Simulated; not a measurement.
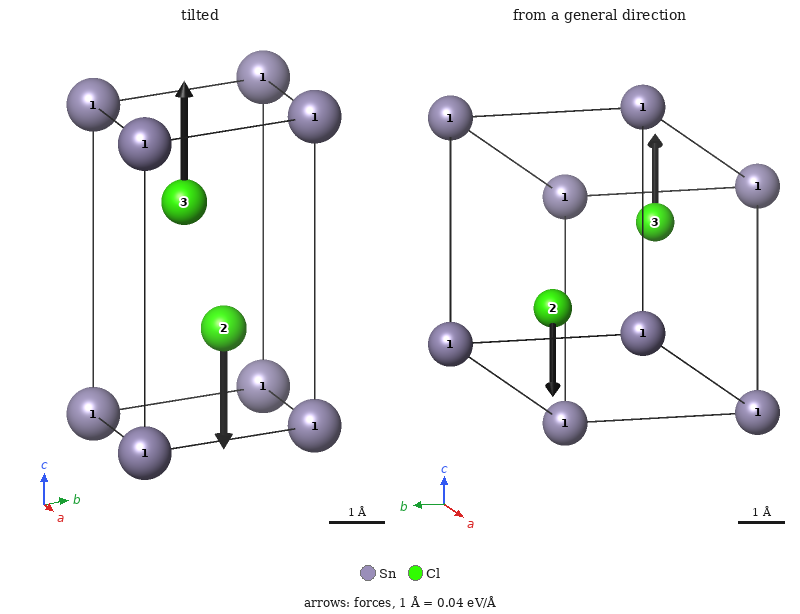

Structure drawing (spheres-only), viewed slightly off an axis and from a general direction. The box is the simulation cell; atoms on or close to its faces, edges and corners are drawn wherever they repeat. The arrows are the computed forces on the atoms.

System: SnCl₂. Computational set-up: DFT, dielectric-dependent PBE0 (fraction 1/eps_inf of PBE), plane waves, PAW, a cutoff energy of 420 eV, a 6×6×4 k-point grid, no spin polarisation.

> Is this an equilibrium geometry?

No. The atoms still feel forces of up to about 0.074 eV/Å, above a usual threshold of 0.01 to 0.03 eV/Å.

> Where is the maximum force, and how large is it?

Cl2 and Cl3, about 0.074 eV/Å.

Its origin is a structure type filled with these elements by a generator (whether the compound takes this form wasn't checked). Earlier steps of the study, as a rule a relaxation of our own, may have changed the cell and positions, so they can lie some per cent off the listed ones. It went into a calculation with the program.

The run behind this (3 atoms in its input) took 2.3 min of wall time on 2 threads of Arm Neoverse V1, with a peak memory of 2 GiB. Launch command: `dft run input.yaml --threads 2 --pin off --max-ram 2211MiB --backend cpu --events-out ev --progress --plain --runs-dir out`. The host was shared, so the time is rough. The program was a development build.
